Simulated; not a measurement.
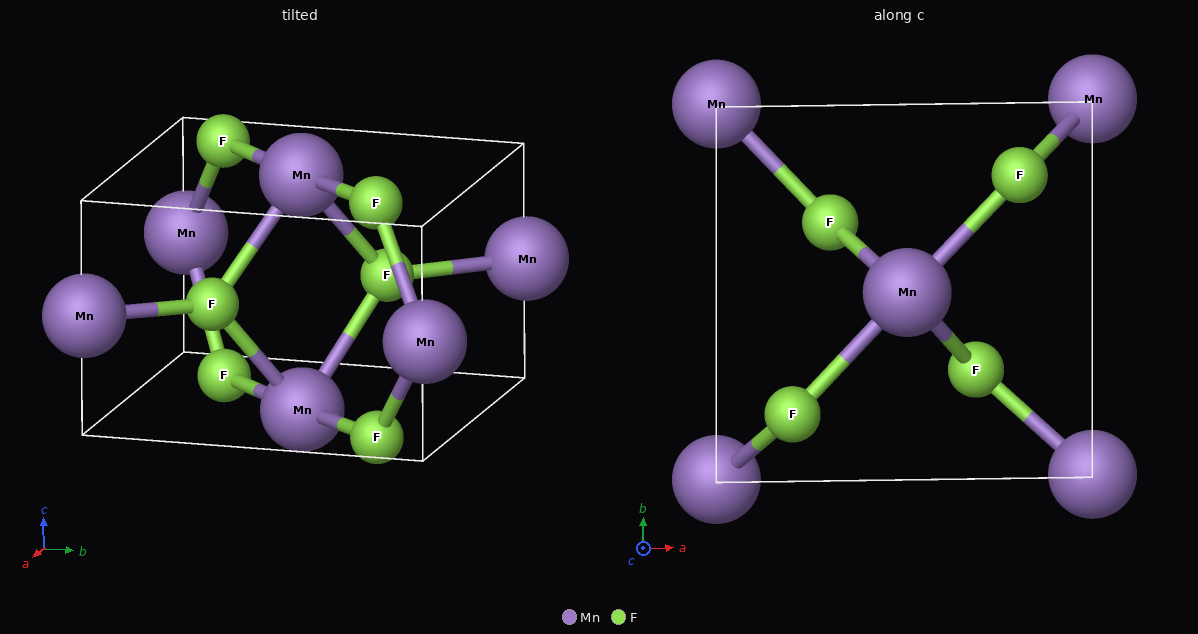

The crystal in a ball-and-stick representation, seen slightly off an axis and along the c axis. The parallelepiped is the unit cell. Cell: a = 4.92 Å, b = 4.91 Å, c = 3.34 Å, α = 90.01°, β = 89.10°, γ = 89.20°.

Provenance: a known structure type with the cell strained and the atoms shaken on purpose; not relaxed. The program was used for an electronic-structure calculation on it.

Question: In words:

Answer: Chemical formula MnF$_{2}$. No symmetry beyond translations is left (P1). It is a distorted form of a primitive tetragonal structure, space group P4_2/mnm (No. 136) within 0.25 Å: rutile. Content of the cell: 2 Mn, 4 F (Z = 2). The coordination shell of Mn holds six F in a distorted octahedral arrangement at about 2.1 to 2.2 Å. Around each F lie three Mn at about 2.1 to 2.2 Å. The bonds build a three-dimensional framework.

Run with DFT, PAW plane waves, r2SCAN+U and these settings: a kinetic-energy cutoff of 500 eV, a 4×4×5 k-point mesh, Fermi-Dirac smearing of 0.1 eV, U_eff = 3.98 eV on Mn d, inter-site V terms, collinear spins.

Question: Which atoms carry magnetic moments in this run, and how do they order?

Answer: The state reached is antiferromagnetic. Sizes: Mn 4.2 to 4.3 μB; net moment 0.0 μB in the run's cell of 6 atoms.

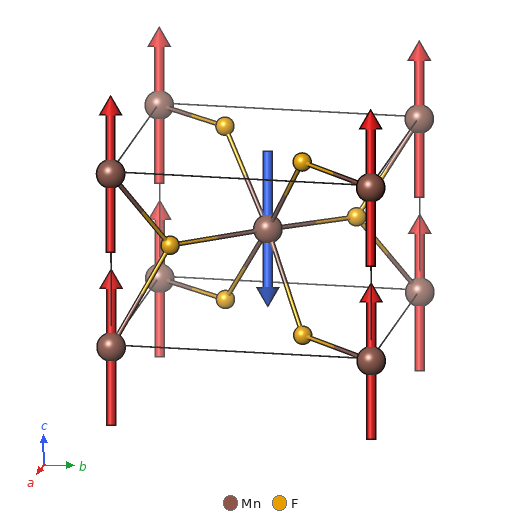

Site moments above 0.25 μB as arrows, small induced ones on non-metal atoms left out (red along the largest or up, blue against, purple across). The run's cell of 6 atoms is drawn, so axes and origin can differ from the first picture.

Question: Predict the gap.

Answer: An insulator at this level, with a gap of 4.38 eV on the k-mesh.

Question: Give the Bader charge of each element.

Answer: Mn +1.68 e; F -0.84 e.

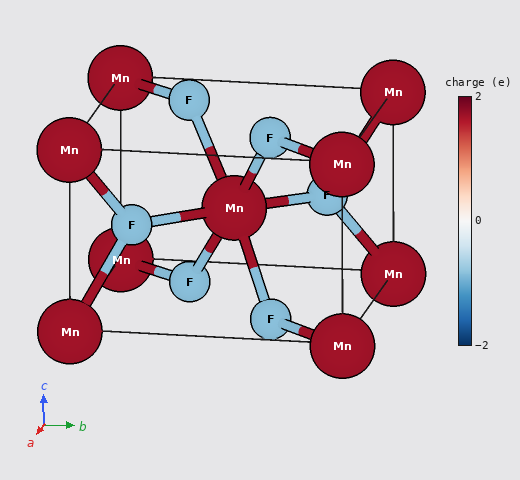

The atoms coloured by those charges. The run's cell of 6 atoms is drawn, so axes and origin can differ from the first picture.

Question: Does this geometry sit at a stationary point of the energy?

Answer: No. The largest force is 0.64 eV/Å, on Mn. The pressure is -0.6 GPa, so the cell would contract. The stress isn't hydrostatic: its largest component is 1.3 GPa in size.

Time and hardware: the run behind this (6 atoms in its input) took 73 s on one thread (processor not recorded). The program was a development build.
